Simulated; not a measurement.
**Mending a geometry relaxation on Cu**

System: Cu (P6/mmm, 1 atom in the cell, total charge +0.5).
Method of run A: DFT, PBE, plane waves, PAW, no spin polarisation.

Some settings of this run were made unusual or wrong on purpose. Text and figures count atoms from 1; the logs count them from 0 in places.

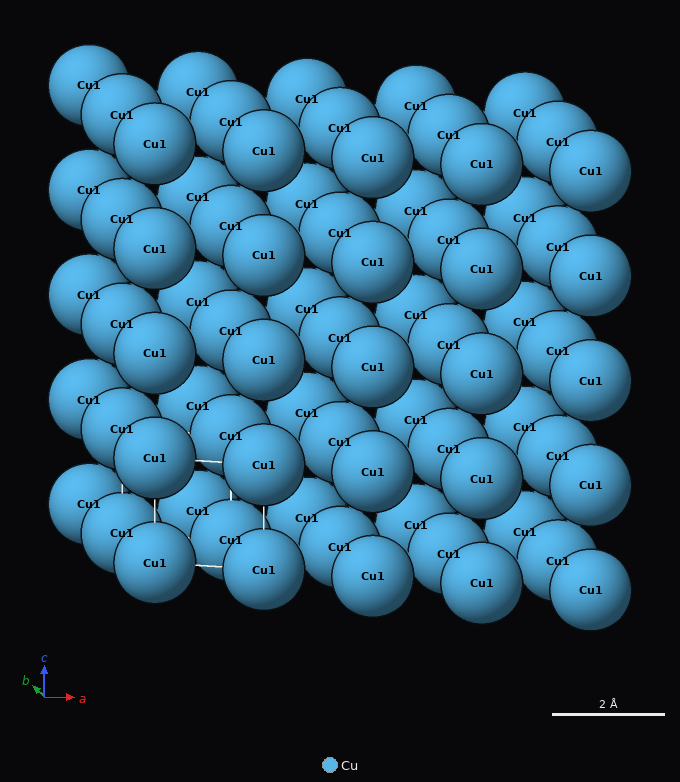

**Figure 1.** The input geometry (spheres-only view of the cell of the calculation, repeated 4 × 2 × 4, seen slightly off an axis; atoms are numbered from 1 in the order of the input).

Input file, run A:
```yaml
crystal:
  lattice:
    - [2.0021658943, 0.0, 0.0]
    - [-1.0010829472, 1.7339265271, 0.0]
    - [0.0, 0.0, 1.9488610407]
  atoms:
    - { symbol: Cu, position: [0.0, 0.0, 0.0] }
kpoints:
  mp_grid: { grid: [17, 17, 16] }
scf:
  occupations: { method: fermi_dirac, width: 0.05 }
  max_iter: 50
hamiltonian:
  xc: pbe
  pseudopotentials: { kind: paw }
output:
  forces: true
  stress: true
relax:
  f_tol: 0.005
  max_steps: 30
  cell: { stress_tol: 0.49, fix: [volume] }
total_charge: 0.5
```

Command:
```bash
dft run input.yaml --threads 1 --pin off --max-ram 2048MiB --backend cpu --events-out ev --progress --plain --runs-dir out
```

Hardware: 1 thread of Arm Neoverse V1, 24 GiB of memory available, shared host.

Output, shortened to warnings, some set-up lines, iterations and results (run A):
```
Basis set: ecut = 420 eV, 145 PW (Γ), exchange–correlation on 30×30×30 points (8 copies of the dense FFT grid, shifted against one another)
Symmetry: 24 space group operations
k-points: 297 of 4624
Initial density: superposition of atomic densities (neutral atoms scaled as one to the charged cell's electrons: chi_scale 0, normalization atom), corrected by the library's trained network
[...]
SCF iter   1: F=—  HF=-6638.654926 eV  |F-HF|=—  |Δ(HF+E_count)|=         —  Δρ=4.43e-1  dr2=6.60e0  ethr=1.77e-3  ⟨swp⟩=5.5  Hψ=23397  notcnv=0
SCF iter   2: F=—  HF=-6636.970608 eV  |F-HF|=—  |Δ(HF+E_count)|=    1.68e0  Δρ=4.68e-2  dr2=4.29e-2  ethr=1.77e-3  ⟨swp⟩=3.2  Hψ=11811  notcnv=0  defer=183
SCF iter   3: F=—  HF=-6636.719474 eV  |F-HF|=—  |Δ(HF+E_count)|=   2.51e-1  Δρ=2.47e-2  dr2=2.86e-2  ethr=2.32e-4  ⟨swp⟩=3.2  Hψ=12426  notcnv=0  defer=163
SCF iter   4: F=—  HF=-6636.824034 eV  |F-HF|=—  |Δ(HF+E_count)|=   1.05e-1  Δρ=3.43e-2  dr2=3.50e-2  ethr=1.55e-4  ⟨swp⟩=3.0  Hψ=9428  notcnv=0  defer=163
SCF iter   5: F=—  HF=-6636.870122 eV  |F-HF|=—  |Δ(HF+E_count)|=   4.61e-2  Δρ=9.77e-3  dr2=2.20e-3  ethr=1.55e-4  ⟨swp⟩=2.2  Hψ=8248  notcnv=0  defer=159
[... 20 lines ...]
SCF iter   2: F=—  HF=-6636.897808 eV  |F-HF|=—  |Δ(HF+E_count)|=   5.45e-6  Δρ=3.36e-5  dr2=2.89e-8  ethr=7.37e-11  ⟨swp⟩=2.3  Hψ=7096  notcnv=0
SCF iter   3: F=—  HF=-6636.897808 eV  |F-HF|=—  |Δ(HF+E_count)|=   5.95e-9  Δρ=2.20e-5  dr2=1.53e-8  ethr=7.37e-11  ⟨swp⟩=2.0  Hψ=6508  notcnv=0
SCF iter   4: F=-6636.897808 eV  HF=-6636.897808 eV  |F-HF|=1.82e-11  |Δ(HF+E_count)|=   6.33e-9  Δρ=1.48e-6  dr2=3.76e-11  ethr=5.19e-12  ⟨swp⟩=3.8  Hψ=17646  notcnv=0
SCF 4 converged in 4 iterations: F = -6636.897808 eV  dr2 = 3.76e-11
relax step   4: F+E_penalty+E_count = -6636.89780783 eV  Δ(F+E_penalty+E_count) = -3.347e-5 eV  max|allowed force component| = 0.000e0 eV/Å  Δτ_max = 0.0000 Å  P = +404.929 …
basis re-selected at this cell: Δ(F+E_penalty+E_count) = -3.347e-5 eV, ΔP = +0.023 GPa vs the last step (what re-selecting the basis moved, of the pressure what is left beyond the Pulay correction that the steps carried, after the strain that the cell walked since its last selection, with what the …
SCF converged after 4 iterations
Free energy (F): -6636.897808 eV
Harris-Foulkes:  -6636.897808 eV  (|F-HF|=1.82e-11)
Internal energy: -6636.893140 eV  (E = F + TS)
E sigma→0 (E₀):  -6636.895474 eV
Entropy (-TS):   -0.004667 eV (-4.667 meV/atom)
Fermi energy:    31.045981 eV
--- Per-component energies (eV) ---
  E_band       = -119.310157
  E_kinetic    = 302.945474
  E_local      = -3040.121139  (includes V_loc(G=0)·N_el)
  E_nonlocal   = 379.395237
  E_hartree    = 1393.574367
  E_xc         = -90.144449
  E_vxc        = -116.602212  (∫ρ·V_xc dr)
  E_paw        = -1652.083065  (= ΣΔE_a)
  E_vpaw       = -432.076792  (= ΣTr[D̂ρ^β])
  E_aug_tail   = 0.000320  (compensation charges beyond the density's cutoff)
  E_ewald      = -3930.459885
  E_smearing   = -0.004667  (= −TS)
  E_closure    = 0.000000  (closes the sum)
  E_deformation_potential = 19.800426  (in the stress; not in F)
  Σ components = -6636.897808   (vs F -6636.897808, Δ=0.00e0)
--- Forces (eV/Å), atoms counted from 1 ---
  atom   1  Cu    -0.00000000     0.00000000     0.00000000
  max |Σ_I F_I| component: 2.14e-31 eV/Å
--- Stress (GPa, compression-positive) ---
      404.925008      -0.000000      -0.000000
       -0.000000     404.925008      -0.000000
       -0.000000      -0.000000     404.937623
  P = ⅓ Tr σ = 404.9292 GPa (4049.292 kbar)
--- Relaxed structure (3 steps of the walk, 3 accepted, 1 SCFs on fresh bases) ---
  F+E_penalty+E_count = -6636.89780783 eV   max|allowed force component| = 0.000e0 eV/Å   (the final SCF, on the basis selected at the relaxed cell)
  cell:  # Å, volume = 6.7657 Å³
    - [2.017206998970327, 2.908439966640019e-11, 0.0]
    - [-1.0086034995103514, 1.7469525057855313, 0.0]
    - [0.0, 0.0, 1.9199064137967188]
  atoms:
    - { symbol: Cu, position: [0.0, 0.0, 0.0] }
```

What went wrong, and how is the input to be mended?

This input holds a deliberate fault: a charge that the system can't hold (`total_charge`). So large a charge makes the cell unphysical, and its energy depends on the uniform background. The run converged all the same; its numbers are those of the faulty input and shouldn't be used.

A run of the same system that converges differs from this input as follows (lines with − go, lines with + come):
```diff
-  max_iter: 50
-total_charge: 0.5
```

Output, shortened to warnings, some set-up lines, iterations and results (run B):
```
Basis set: ecut = 420 eV, 145 PW (Γ), exchange–correlation on 30×30×30 points (8 copies of the dense FFT grid, shifted against one another)
Symmetry: 24 space group operations
k-points: 297 of 4624
Initial density: superposition of atomic densities (neutral atoms: chi_scale 0, normalization atom), corrected by the library's trained network
[...]
SCF iter   1: F=—  HF=-6620.920873 eV  |F-HF|=—  |Δ(HF+E_count)|=         —  Δρ=1.38e-2  dr2=7.23e-3  ethr=1.77e-3  ⟨swp⟩=5.6  Hψ=22576  notcnv=0
SCF iter   2: F=—  HF=-6620.920546 eV  |F-HF|=—  |Δ(HF+E_count)|=   3.26e-4  Δρ=4.77e-3  dr2=5.91e-4  ethr=3.80e-5  ⟨swp⟩=2.1  Hψ=9256  notcnv=0  defer=96
SCF iter   3: F=—  HF=-6620.920316 eV  |F-HF|=—  |Δ(HF+E_count)|=   2.31e-4  Δρ=2.72e-3  dr2=3.25e-4  ethr=3.11e-6  ⟨swp⟩=2.1  Hψ=7404  notcnv=0  defer=96
SCF iter   4: F=—  HF=-6620.920357 eV  |F-HF|=—  |Δ(HF+E_count)|=   4.11e-5  Δρ=7.35e-4  dr2=1.93e-5  ethr=1.71e-6  ⟨swp⟩=1.0  Hψ=4064  notcnv=0  defer=96
SCF iter   5: F=—  HF=-6620.920369 eV  |F-HF|=—  |Δ(HF+E_count)|=   1.20e-5  Δρ=1.96e-4  dr2=9.09e-7  ethr=1.02e-7  ⟨swp⟩=1.3  Hψ=4542  notcnv=0  defer=96
[... 14 lines ...]
SCF iter   2: F=—  HF=-6620.935562 eV  |F-HF|=—  |Δ(HF+E_count)|=   3.10e-6  Δρ=3.37e-5  dr2=2.37e-8  ethr=1.14e-10  ⟨swp⟩=2.0  Hψ=6432  notcnv=0
SCF iter   3: F=—  HF=-6620.935562 eV  |F-HF|=—  |Δ(HF+E_count)|=   6.10e-9  Δρ=1.39e-5  dr2=4.49e-9  ethr=1.14e-10  ⟨swp⟩=2.3  Hψ=6019  notcnv=0
SCF iter   4: F=-6620.935562 eV  HF=-6620.935562 eV  |F-HF|=2.18e-11  |Δ(HF+E_count)|=  8.76e-10  Δρ=1.36e-6  dr2=2.74e-11  ethr=5.05e-12  ⟨swp⟩=3.6  Hψ=17419  notcnv=0
SCF 4 converged in 4 iterations: F = -6620.935562 eV  dr2 = 2.74e-11
relax step   4: F+E_penalty+E_count = -6620.93556185 eV  Δ(F+E_penalty+E_count) = +1.945e-5 eV  max|allowed force component| = 0.000e0 eV/Å  Δτ_max = 0.0000 Å  P = +383.647 …
basis re-selected at this cell: Δ(F+E_penalty+E_count) = +1.945e-5 eV, ΔP = +0.016 GPa vs the last step (what re-selecting the basis moved, of the pressure what is left beyond the Pulay correction that the steps carried, after the strain that the cell walked since its last selection, with what the …
SCF converged after 4 iterations
Free energy (F): -6620.935562 eV
Harris-Foulkes:  -6620.935562 eV  (|F-HF|=2.18e-11)
Internal energy: -6620.934116 eV  (E = F + TS)
E sigma→0 (E₀):  -6620.934839 eV
Entropy (-TS):   -0.001446 eV (-1.446 meV/atom)
Fermi energy:    33.037426 eV
--- Per-component energies (eV) ---
  E_band       = -95.636407
  E_kinetic    = 313.209839
  E_local      = -3056.675903  (includes V_loc(G=0)·N_el)
  E_nonlocal   = 400.388019
  E_hartree    = 1413.766870
  E_xc         = -95.172610
  E_vxc        = -123.237314  (∫ρ·V_xc dr)
  E_paw        = -1666.158837  (= ΣΔE_a)
  E_vpaw       = -456.855219  (= ΣTr[D̂ρ^β])
  E_aug_tail   = 0.000324  (compensation charges beyond the density's cutoff)
  E_ewald      = -3930.291817
  E_smearing   = -0.001446  (= −TS)
  E_closure    = -0.000000  (closes the sum)
  Σ components = -6620.935562   (vs F -6620.935562, Δ=0.00e0)
--- Forces (eV/Å), atoms counted from 1 ---
  atom   1  Cu     0.00000000     0.00000000     0.00000000
  max |Σ_I F_I| component: 1.31e-31 eV/Å
--- Stress (GPa, compression-positive) ---
      383.643646       0.000000       0.000000
        0.000000     383.643646      -0.000000
        0.000000      -0.000000     383.653903
  P = ⅓ Tr σ = 383.6471 GPa (3836.471 kbar)
--- Relaxed structure (3 steps of the walk, 3 accepted, 1 SCFs on fresh bases) ---
  F+E_penalty+E_count = -6620.93556185 eV   max|allowed force component| = 0.000e0 eV/Å   (the final SCF, on the basis selected at the relaxed cell)
  cell:  # Å, volume = 6.7657 Å³
    - [2.015543567287261, 2.906041605715519e-11, 0.0]
    - [-1.0077717836687974, 1.7455119316905476, 0.0]
    - [0.0, 0.0, 1.9230767258302988]
  atoms:
    - { symbol: Cu, position: [0.0, 0.0, 0.0] }
```

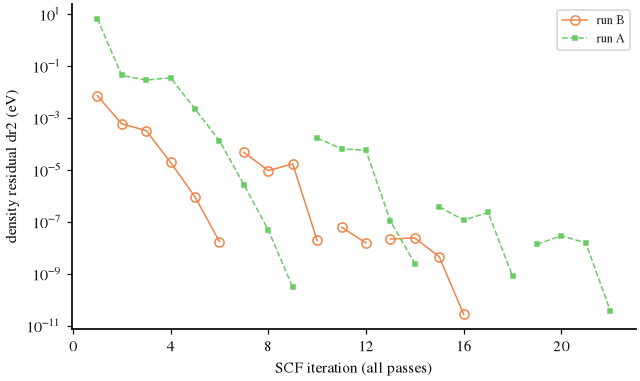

**Figure 2.** Convergence of the two runs: density residual dr2 against the SCF iteration. A break in a curve parts two SCF passes. Run B takes 16 iterations in all, and run A takes 22.

The two runs side by side:

```csv
quantity,run A,run B
outcome,converged,converged
free energy per atom (eV),−6636.8978,−6620.9356
"energy per atom, smearing taken to zero (eV)",−6636.8955,−6620.9348
pressure (GPa),404.93,383.65
largest force (eV/Å),0.000,0.000
SCF iterations,22,16
irreducible k-points,297,297
wall time (shared host),9.3 s,7.5 s
```

The total energies belong to different systems, so their difference says nothing on which is more stable or more accurate. The pressure goes from 404.93 to 383.65 GPa. A charged cell is computed with a uniform neutralising background, so its energy and pressure depend on the cell and aren't those of a real crystal. The SCF takes 16 iterations over all geometry steps against 22.

Notes on run B: The cell is under a pressure of 384 GPa at this level, so it is not at its volume of zero pressure.
